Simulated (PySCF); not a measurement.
| atom | x (Å) | y (Å) | z (Å) |
| --- | --- | --- | --- |
| C | 0.1235 | 0.9078 | 0.7945 |
| C | 1.1894 | 0.3865 | 0.0798 |
| C | 0.9610 | -0.7074 | -0.7424 |
| N | -0.2265 | -1.2861 | -0.8845 |
| C | -1.2404 | -0.7764 | -0.1935 |
| C | -1.1200 | 0.3137 | 0.6561 |
| H | 0.2598 | 1.7616 | 1.4486 |
| H | 2.1812 | 0.8158 | 0.1547 |
| H | 1.7758 | -1.1401 | -1.3166 |
| H | -2.2023 | -1.2647 | -0.3244 |
| H | -1.9841 | 0.6849 | 1.1938 |

Geometry: PBE0-D3(BJ)/def2-TZVP.

Method: PySCF, PBE0/pcSseg-2, SCF density, gas phase, non-relativistic.

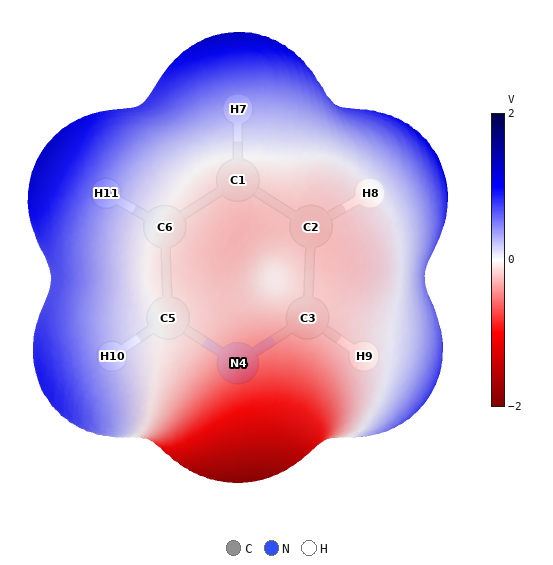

C5H5N (SMILES c1ccncc1). The molecular electrostatic potential painted on the density surface at 0.002 e/bohr³, seen at a tilt; red is negative and blue positive.

> Describe the electrostatic potential map.

The most negative region (about −1.8 V) lies over N4, the most positive (about +1.3 V) over H7, H8 and H11. N4 is a likely acceptor of a hydrogen bond.

> How polar is the molecule by this calculation?

Its dipole moment is 2.26 D.

Run time: the PBE0/pcSseg-2 NMR shielding run behind this (11 atoms in its input) took 18 s of wall time on 2 threads of Intel Xeon 6975P-C, with a peak memory of 1.9 GiB. The host was shared, so the time is rough.
